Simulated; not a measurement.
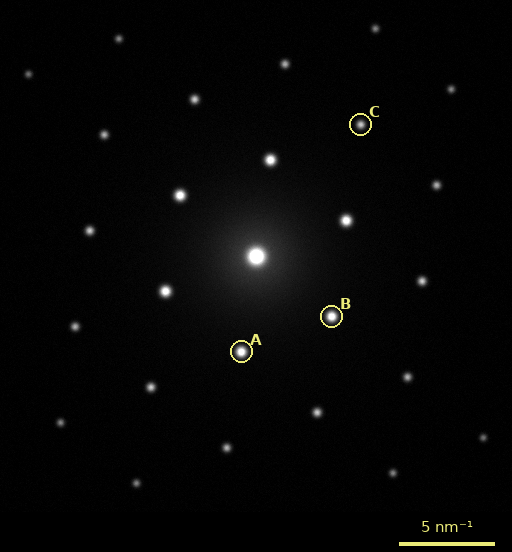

Computed electron diffraction pattern, 200 kV, single scattering only, B = 0.5 Å². The zone axis points towards the electron source and the pattern is seen from the source side.

NbP, space group F-43m (No. 216), a = 5.53 Å. Structure: the geometry relaxed with DFT PBEsol, scalar-relativistic, plane waves, PAW; the starting structure was generated, so it need not be a known form of this composition.

```
Nb P
1.0
     5.52681    0.00000    0.00000
     0.00000    5.52681    0.00000
     0.00000    0.00000    5.52681
Nb P
4 4
Cartesian
  0.0000 0.0000 0.0000
  0.0000 2.7634 2.7634
  2.7634 0.0000 2.7634
  2.7634 2.7634 0.0000
  1.3817 1.3817 4.1451
  1.3817 4.1451 1.3817
  4.1451 1.3817 1.3817
  4.1451 4.1451 4.1451
```

Spot A is indexed -2 0 2 and spot B 0 -2 2.

> What are the indices of the remaining marked spot?

C = −2A + B = 4 -2 -2 (d = 1.128 Å).

> Give [uvw].

The cross product of A and B is parallel to [111]; every spot obeys hu + kv + lw = 0.

> What are the spacings of A and B and the angle between them?

d(A) = 1.954 Å, d(B) = 1.954 Å, and the angle is 60.0°.

Timing: the PBEsol elastic-constant run behind this (2 atoms in its input) took 34 s of wall time on 4 threads (processor not recorded). Launch command: `dft run input.yaml --threads 4 --pin off --max-ram 4096MiB --backend cpu --events-out ev --progress --plain --runs-dir out`. The program was a development build.
